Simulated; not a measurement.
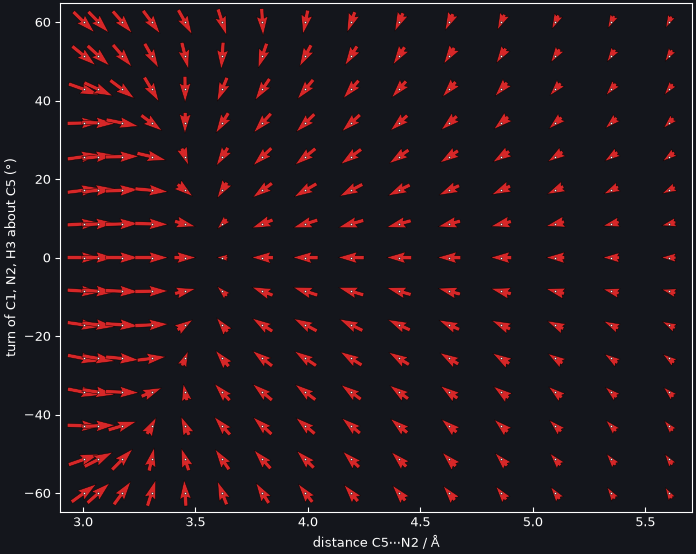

The pair CHN···CHF₃. The turn is about an axis along (0.21, 0.98, −0.06) in the frame of the relaxed pair, normal to the line between the partners. Coordinates scanned: (1) distance C5···N2; (2) turn of C1, N2, H3 about C5. The grid has 15 × 15 points. Points are written as (first, second). All numbers below come from RHF/def2-SVPD.

In the figure: dots at the grid points, arrows along the force (downhill), their lengths compressed.

The arrows alone are given. Where is the energy lowest?

Answer. The arrows converge at about (3.575 Å, 0°) (read from the interpolated surface).

The energy map of the same scan:

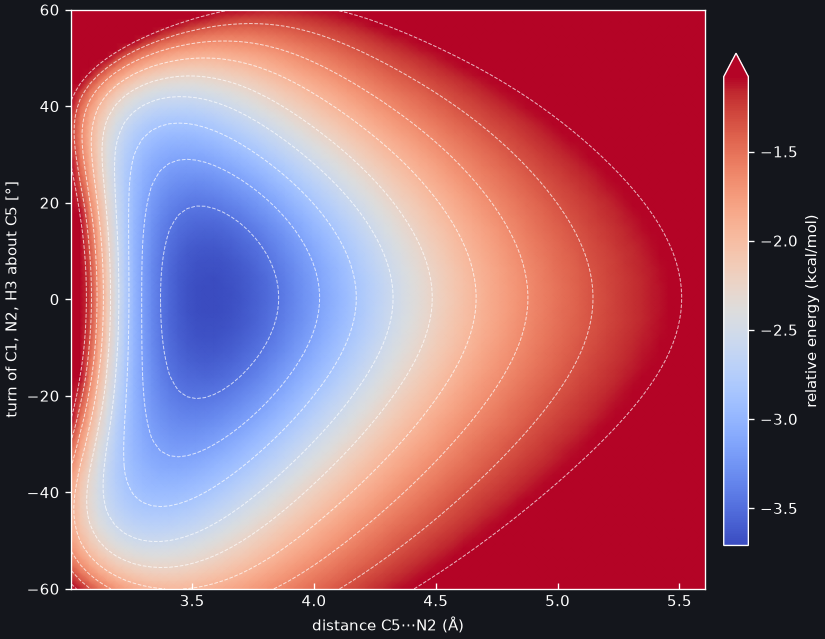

Energies are in kcal/mol, from the two partners far apart, frozen as in the relaxed pair, each in its own basis (no counterpoise correction); between grid points the surface is interpolated.

The run behind this (8 atoms in its input) took 27 min of wall time on one thread of Arm Neoverse N1. The command was `dft run input.yaml --threads 1 --pin off --max-ram 2560MiB --backend cpu --events-out ev --progress --plain --runs-dir out`. The host was shared, and the program was a development build.
